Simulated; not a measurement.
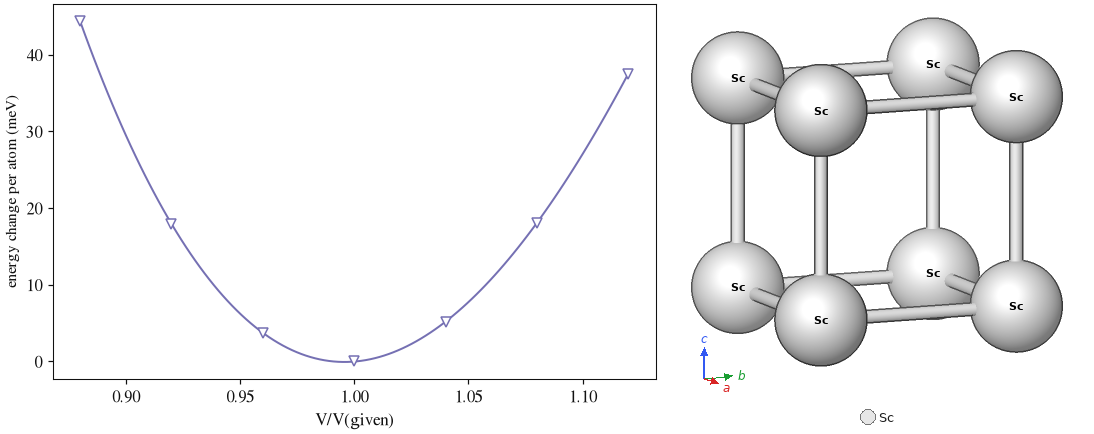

The picture above shows the energy change per atom against V/V(given) for Sc, space group Pm-3m (No. 221). The conventional cell is drawn beside the plot.

The given structure:
```
CELL_PARAMETERS angstrom
3.00818 0.00000 0.00000
0.00000 3.00818 0.00000
0.00000 0.00000 3.00818
ATOMIC_POSITIONS crystal
Sc 0.00000 0.00000 0.00000
```

Method: plane-wave DFT, scalar-relativistic PAW made under PBE with cores redone for the functional, no dispersion; the given relaxed cell is scaled uniformly, energy at zero smearing counts from the unscaled cell, pressure at the given Fermi-Dirac smearing is positive in compression. Level: revPBE, no spin polarisation.

wave cutoff 420 eV; smearing width 0.1 eV; k mesh 12×12×12.

V(given) is 27.22 Å³/atom.

From this curve and the settings, what does the calculation give for the pressure at the same points?

The pressure falls from 5.13 GPa at V/V(given) 0.88 to −3.17 GPa at 1.12, and changes sign near 1.00.

```csv
V/V(given),pressure (GPa)
0.88,5.13
0.92,3.14
0.96,1.45
1.00,0.01
1.04,-1.23
1.08,-2.28
1.12,-3.17
```

Run times: 7 timed runs behind this (revPBE equation of state) needed 0.71 to 1.3 s of wall time each (median 0.86 s), on 2 threads (processor not recorded). The program was a development build.
